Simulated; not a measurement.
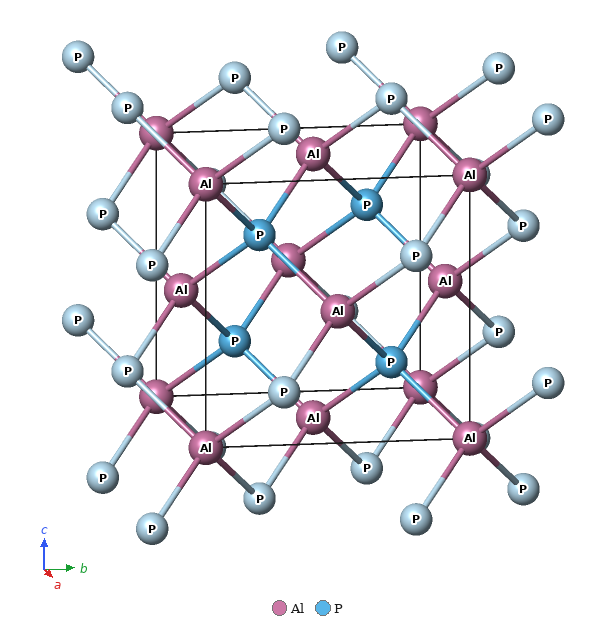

The structure above is drawn in ball-and-stick style and viewed slightly off an axis. The edges of the drawn cell (a repeat of the simulation cell) are marked. Neighbours across the faces are drawn wherever a bond reaches them, in fainter colours.

AlP, a = 5.545 Å, b = 5.479 Å, c = 5.479 Å, α = 90.00°, β = 90.00°, γ = 90.00°. Strictly the space group is I-4m2 (No. 119, within 0.01 Å). It is a distorted form of a face-centred cubic structure, space group F-43m (No. 216) within 0.25 Å: zinc blende (sphalerite type). The structure comes from a structure type filled with these elements by a generator (whether the compound takes this form wasn't checked). The cell was then strained or its atoms displaced on purpose. A calculation with the program used it as input.

This one geometry was computed with an electronic-structure code (DFT, plane waves, PAW) at three levels of theory: PBE, HSE06 and r2SCAN. It was relaxed with r2SCAN and then strained.

### Which level gives the highest pressure at this volume, and what does that say about its equilibrium volume?

Highest: PBE (0.3 GPa), which points to the largest equilibrium volume. Lowest, with the smallest volume: HSE06 (-1.2 GPa) and r2SCAN (-1.1 GPa). Levels within 0.5 GPa of each other can't be told apart.

### How does the band gap change with the level of theory?

PBE: a gap of 1.58 eV, indirect; r2SCAN: a gap of 1.91 eV, indirect; HSE06: a gap of 2.27 eV, indirect.

### Collect the results in a table.

| level | cutoff (eV) | k-mesh of the run's cell | gap (eV) | pressure (GPa) |
| --- | --- | --- | --- | --- |
| PBE | 420 | 8×8×8 | 1.58 | 0.3 |
| HSE06 | 420 | 6×6×6 | 2.27 | -1.2 |
| r2SCAN | 500 | 8×8×8 | 1.91 | -1.1 |

Gaps are taken on the k-mesh, the band path or extra points of each run.

Wall times with 2 atoms in the input: PBE single point, 1.1 s; r2SCAN single point, 2.1 s; HSE06 single point, 22 s. They ran on 4 threads (processor not recorded). Launch command: `dft run input.yaml --threads 4 --pin off --max-ram 3686MiB --backend cpu --events-out ev --progress --plain --runs-dir out`. The times give a sense of scale, and aren't a controlled comparison. The program was a development build.
